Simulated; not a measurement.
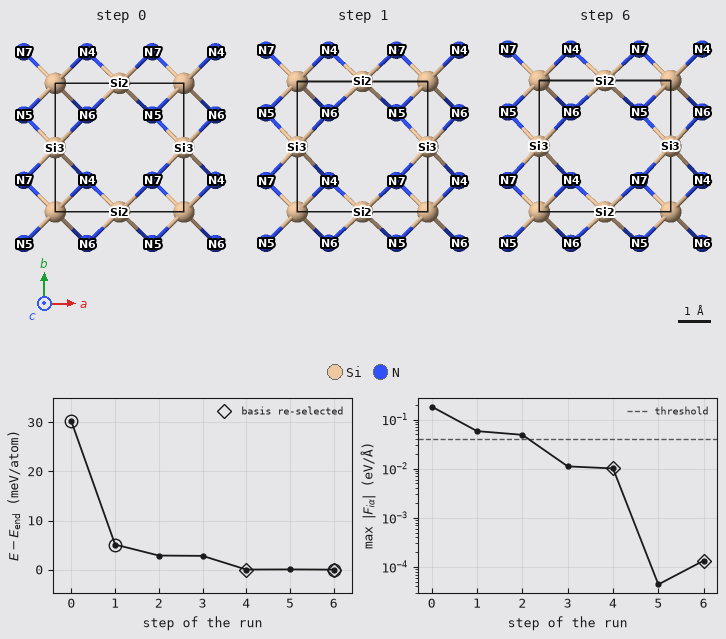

Frames of a relaxation of crystalline Si3N4 (a generated structure, set up in P-43m) (coarse preliminary run), marked on the history of the run. Style: ball-and-stick. Shown: the cell of the calculation, along the c axis.

Theory: DFT PBE, scalar-relativistic, plane waves, PAW.

The input:
```yaml
crystal:
  lattice:
    - [4.04152355, 0.0, 0.0]
    - [0.0, 4.04152355, 0.0]
    - [0.0, 0.0, 4.04152355]
  atoms:
    - { symbol: Si, position: [0.0, 0.0, 0.5] }
    - { symbol: Si, position: [0.5, 0.0, 0.0] }
    - { symbol: Si, position: [0.0, 0.5, 0.0] }
    - { symbol: "N", position: [0.245687, 0.245687, 0.754313] }
    - { symbol: "N", position: [0.754313, 0.754313, 0.754313] }
    - { symbol: "N", position: [0.245687, 0.754313, 0.245687] }
    - { symbol: "N", position: [0.754313, 0.245687, 0.245687] }
basis:
  ecutwfc: 420
kpoints:
  mp_grid: { grid: [4, 4, 4] }
hamiltonian:
  xc: pbe
scf:
  occupations: { method: gaussian, width: 0.1 }
  lower_state_search: "off"
output:
  forces: true
  stress: true
  eigenvalues: true
relax:
  adjacent_minimum: "off"
  f_tol: 0.04
  max_steps: 70
  cell: { stress_tol: 0.4 }
```

Launched with:
```bash
dft run input.yaml --threads 1 --pin off --max-ram 2048MiB --backend cpu --events-out ev --progress --plain --runs-dir out
```

Describe the path.

Answer. Over 4 accepted moves (6 points after the start) the energy falls by 30.2 meV per atom. The largest force component goes from 0.18 to 0.00013 eV/Å. The pressure goes from 13.77 to 0.02 GPa. The SCF was repeated twice at an unchanged geometry on a basis and grid sized afresh for the cell, which shifted the energy by 2.8 meV per atom at most. The largest moves relative to the cell, 0.044 Å, are those of N4, N5, N6 and N7. N5 goes along [1 1 1]. Si stays in place. The volume changes by +6.8 %, with a = b = c 4.042 → 4.131 Å (+2.2 %). Some distances before and after: Si1–N4 1.740 → 1.765 Å. Among the angles between lasting bonds that change: N4–Si3–N7 107.6° → 104.9°. The space group stays P-43m (No. 215). The run took 9.5 s on 1 thread of Intel(R) Xeon(R) CPU @ 2.60GHz (Ice Lake), on a shared host, peak memory 0.36 GiB. Energy changes below include the shifts from bases selected anew. From step 0 to 1: N atoms move most (0.04 Å), volume +4.4 %, energy −25.1 meV per atom. From step 1 to 6: volume +2.2 %, energy −5.1 meV per atom.
